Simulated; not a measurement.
System: Y.

Method: a formula put on the sites of a structure type, uncorrected energy per atom over the elements' standard states (H N O F Cl as gases), plane-wave PAW DFT, cell and atoms relaxed at 0 K and 0 GPa, spin start parallel or as listed, metals to 4 meV/atom. Level: PBE, no spin polarisation.

wave cutoff 420 eV.

The names give the starting types; a cell can relax into another structure.

Describe the result: the energy above the element's standard state of each starting structure type. The cases: S type; beta-tungsten (A15); alpha-gallium type.

The lowest is S type, at 0.137 eV/atom; the next, alpha-gallium type, is 0.063 eV/atom higher.

| starting structure type | energy above the element's standard state (eV/atom) | volume per atom (Å³) | final space group number |
| --- | --- | --- | --- |
| S type | 0.137 | 32.77 | 167 |
| beta-tungsten (A15) | 0.258 | 33.69 | 223 |
| alpha-gallium type | 0.200 | 33.38 | 69 |

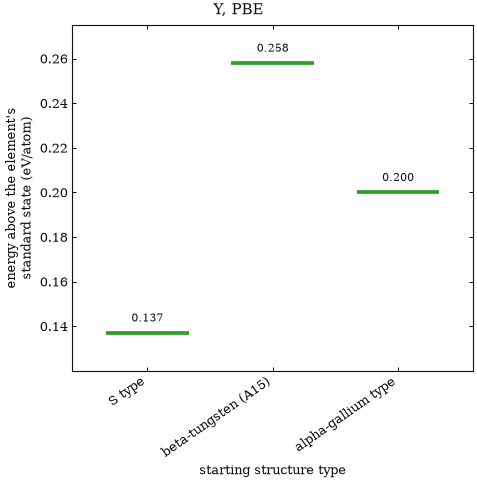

Run times: 3 timed runs behind this (PBE cell relaxation; inputs of 4 to 8 atoms) needed 50 s to 2.8 min of wall time each, on one thread (processor not recorded). The program was a development build.
